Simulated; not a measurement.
Given this structure:

Space group Fm-3m (No. 225). a = 4.650 Å, b = 4.650 Å, c = 4.650 Å, α = 90.00°, β = 90.00°, γ = 90.00°
```json
{"atom": "Zr", "site": "4b", "symmetry": "m-3m", "x": "0.5000", "y": "0.0000", "z": "0.0000"}
{"atom": "B", "site": "4a", "symmetry": "m-3m", "x": "0.0000", "y": "0.0000", "z": "0.0000"}
```

Characterise the structure given above.

Answer. Formula: ZrB. The atoms follow space group Fm-3m (No. 225); the Bravais lattice is face-centred cubic. The structure is of the kind named rock salt (NaCl type). One cell contains 4 Zr, 4 B, 8 atoms in all. Zr bonds to six B in an octahedral arrangement at 2.33 Å. The neighbours of B are six Zr in an octahedral arrangement at 2.33 Å. Some metal-metal contacts may not be counted. The bonds build a three-dimensional framework.

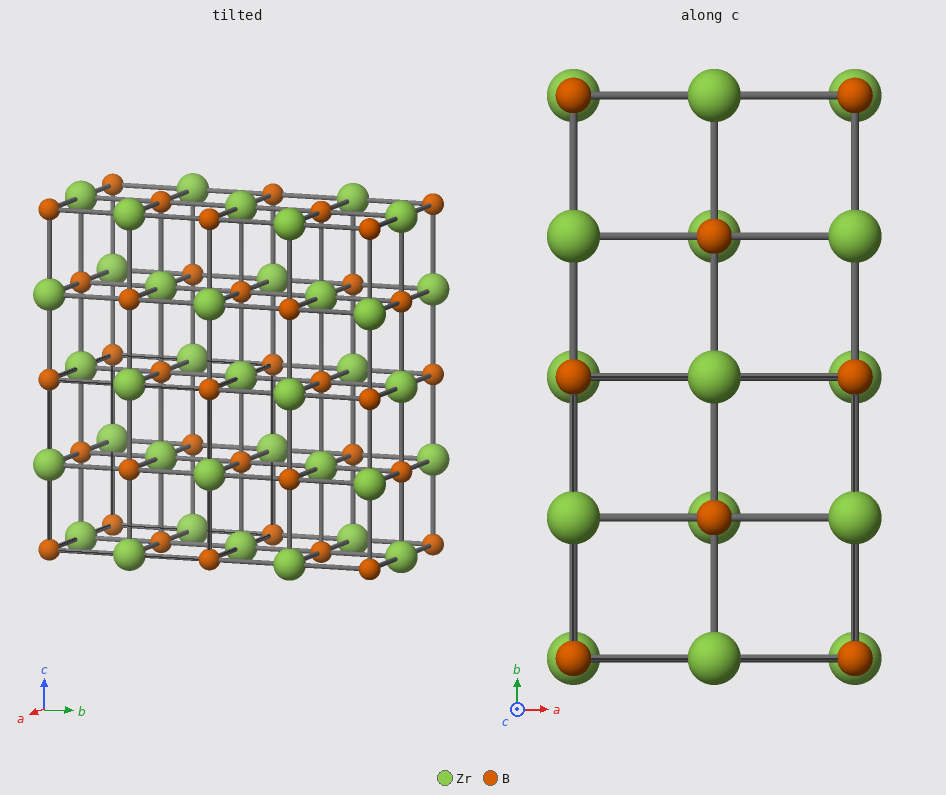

Ball-and-stick drawing of the structure, looking slightly off an axis and along the c axis. Shown are 1×2×2 repeats of the conventional unit cell, one of them outlined in solid lines. Colours: zirconium green, boron orange.

It goes back to a structure type known for this compound. Earlier steps of the study may have refined or changed the cell and positions. An electronic-structure calculation with the program was run on it.

At this level of theory the cell isn't at rest (compressed, at 37 GPa), so its distances can differ from those at equilibrium, the more so the softer the solid.

The r2SCAN single point behind this (2 atoms in its input) took 2.9 s (wall time) on 4 threads of Arm Neoverse V1, with a peak memory of 0.43 GiB. The command was `dft run input.yaml --threads 4 --pin off --max-ram 9216MiB --backend cpu --events-out ev --progress --plain --runs-dir out`. The host was shared with other jobs. The program was a development build.
